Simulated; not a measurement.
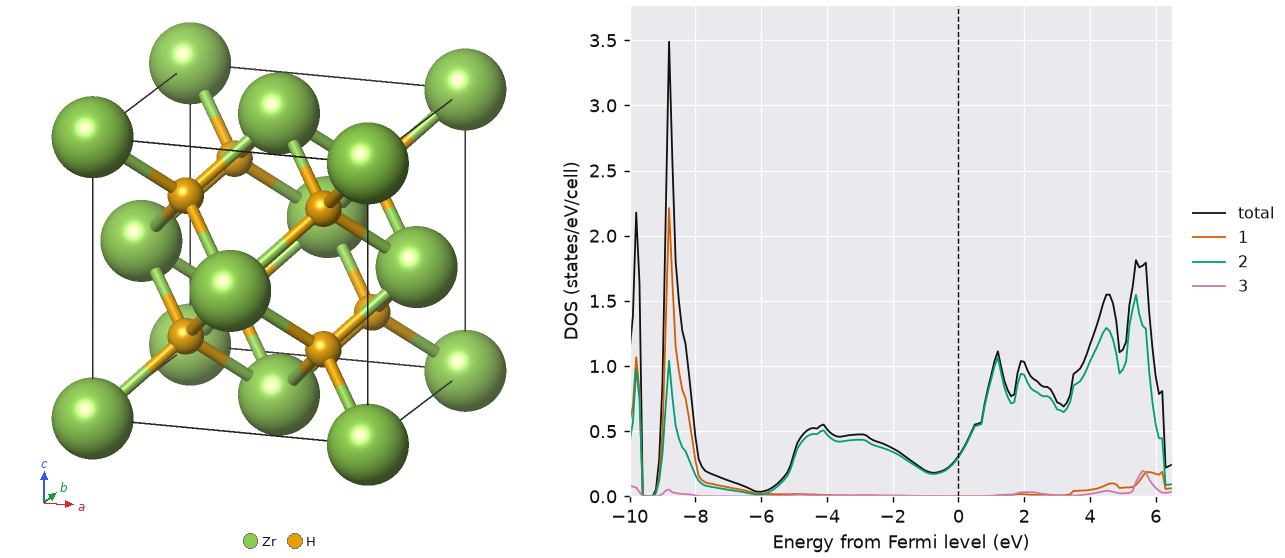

Density of states, beside the structure. Energies are counted from the Fermi level. The partial curves are projected on Löwdin-orthogonalised atomic shells.

System: ZrH$_{2}$, space group Fm-3m (No. 225), 3 atoms in the cell, fluorite type; a = 3.40 Å, b = 3.40 Å, c = 3.40 Å, α = 60.00°, β = 60.00°, γ = 60.00°.

DFT PBE0 form with exact-exchange fraction 0.5, scalar-relativistic, plane waves, PAW, no spin polarisation, 6×6×6 k mesh, 420 eV cutoff.

Q: The numbered curves are projections. Which is which? The candidates: H 1s, Zr 4d, Zr 5s.

A: 1 is H 1s; 2 is Zr 4d; 3 is Zr 5s.

Q: Metal or insulator, and how many states lie at the Fermi level?

A: It is a metal. The density of states at the Fermi level is about 0.31 per eV and cell (mean within 0.25 eV), or 0.1 per atom.

The structure was built from a prototype or by substitution, so it need not be a known phase. The cell is at −5 GPa in this functional.

The run behind this (3 atoms in its input) took 7.8 s (wall time) on 4 threads of Intel Xeon Platinum 8488C (Sapphire Rapids), with a peak memory of 0.94 GiB. The host was shared, and the program was a development build.
